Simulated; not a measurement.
CuO

Input file:

```
crystal:
  lattice:
    - [-3.0085776742, 3.0085776742, 3.0085776742]
    - [3.0085776742, -3.0085776742, 3.0085776742]
    - [3.0085776742, 3.0085776742, -3.0085776742]
  atoms:
    - { symbol: Cu, position: [0.25, 0.25, 0.25] }
    - { symbol: Cu, position: [0.5, 0.0, 0.25] }
    - { symbol: Cu, position: [0.0, 0.25, 0.5] }
    - { symbol: Cu, position: [0.25, 0.5, 0.0] }
    - { symbol: O, position: [0.75, 0.75, 0.75] }
    - { symbol: O, position: [0.5, 0.0, 0.75] }
    - { symbol: O, position: [0.0, 0.75, 0.5] }
    - { symbol: O, position: [0.75, 0.5, 0.0] }
basis:
  ecutwfc: 420
kpoints:
  mp_grid: { grid: [8, 8, 8] }
hamiltonian:
  xc: pbe
scf:
  occupations: { method: gaussian, width: 0.02 }
output:
  forces: true
  stress: true
  eigenvalues: true
  write_density: true
  write_potential: true
  elf: true
  volumetric_format: npy
relax:
  adjacent_minimum: "off"
  f_tol: 0.01
  max_steps: 80
  cell: { stress_tol: 0.05 }
```

Launched as:

```sh
dft run input.yaml --threads 1 --pin off --max-ram 2560MiB --backend cpu --events-out ev --progress --plain --runs-dir out
```

Below, planes, directions and counts refer to the conventional cell (a = 6.02 Å, b = 6.02 Å, c = 6.02 Å, α = 90.00°, β = 90.00°, γ = 90.00°).

The fields are those of the relaxed geometry.

Space group I4₁32; a structure generated by program, which may or may not match a known phase; computed without spin polarisation.

Method: DFT PBE, scalar-relativistic, plane waves, PAW.

The density is the valence pseudo-density of a PAW calculation; it isn't the true density close to the nuclei.

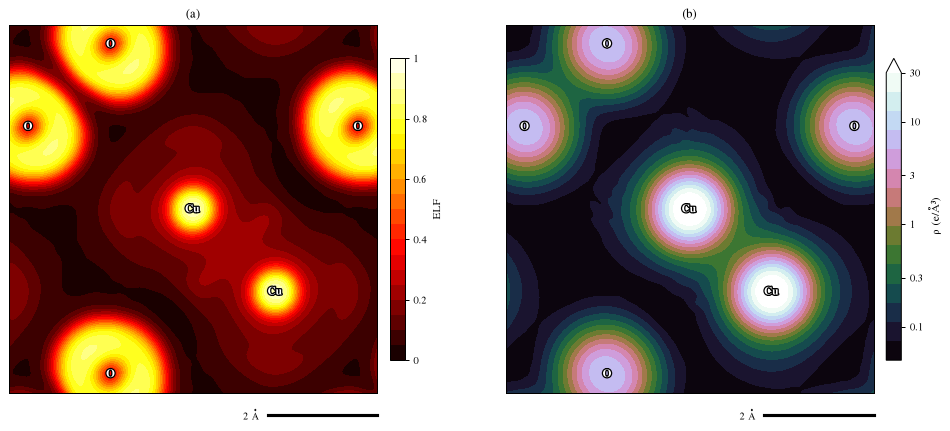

Figure 1. (a) ELF; (b) valence pseudo-density on the (010) plane of the conventional cell.

What do the fields say about this system?

Answer.
- The section cuts through Cu and O sites.
- Cu–Cu (2.13 Å): the density is about 0.57 e/Å³ at the midpoint; the ELF is about 0.20 at the midpoint; no shared electron pair shows on this line.
- O–O (2.13 Å): the density is about 0.35 e/Å³ at the midpoint; the ELF peaks at about 0.80 in the valence shell of O, 0.6 Å from its nucleus, and drops to about 0.20 between the two atoms.
- Between the atoms the lowest density in this plane is 0.05 e/Å³.
- The features right at Cu lie inside the PAW spheres, where the map follows smoothed inner orbitals and isn't to be read closely.

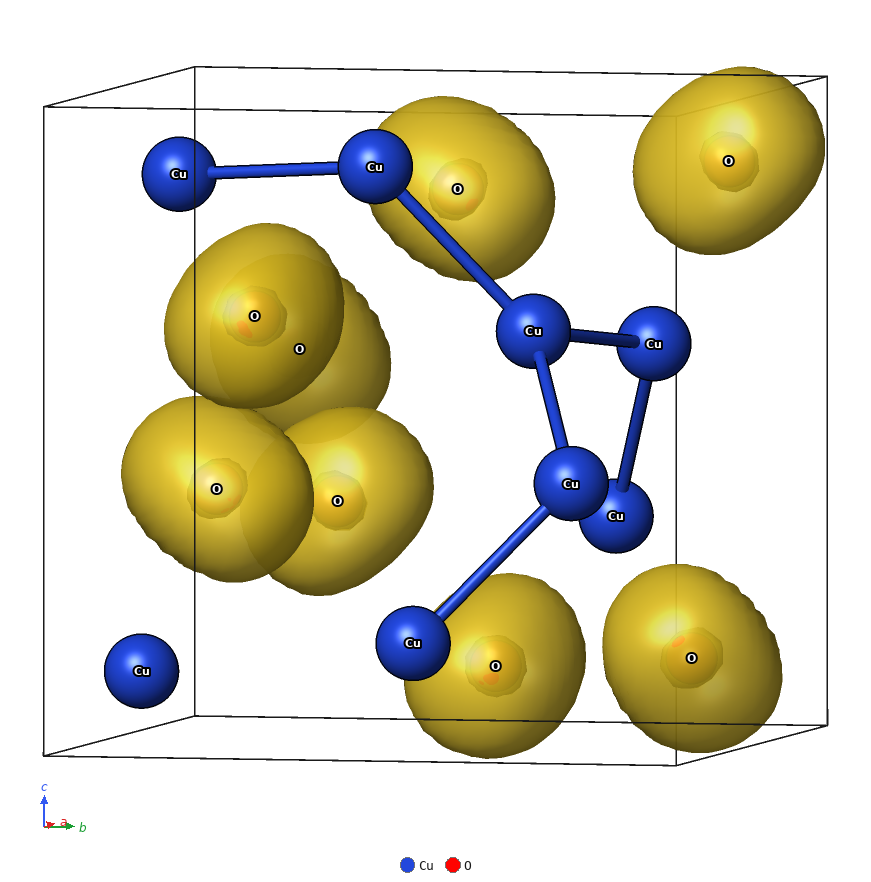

Figure 2. Isosurface of the ELF at 0.65 (yellow), seen at an oblique angle. Core shells and regions of very low density are left out. Sticks mark near contacts.

Where are the electrons localised?

Answer. At this value the surface marks out eight regions wrapped around O (the valence shell of each), counted in one cell of 16 atoms. Any copies at cell faces, edges or corners count once.

Metal or insulator at this level of theory?

Answer. It is gapped, with a Kohn–Sham gap of 0.27 eV at the computed k-points, an upper bound to the gap of this method.

Run time: the PBE cell relaxation behind this (8 atoms in its input) took 38 s (wall time) on one thread of Intel Xeon Platinum 8259CL (Skylake/Cascade Lake), with a peak memory of 0.5 GiB. The host was shared, so the time is rough. The program was a development build.
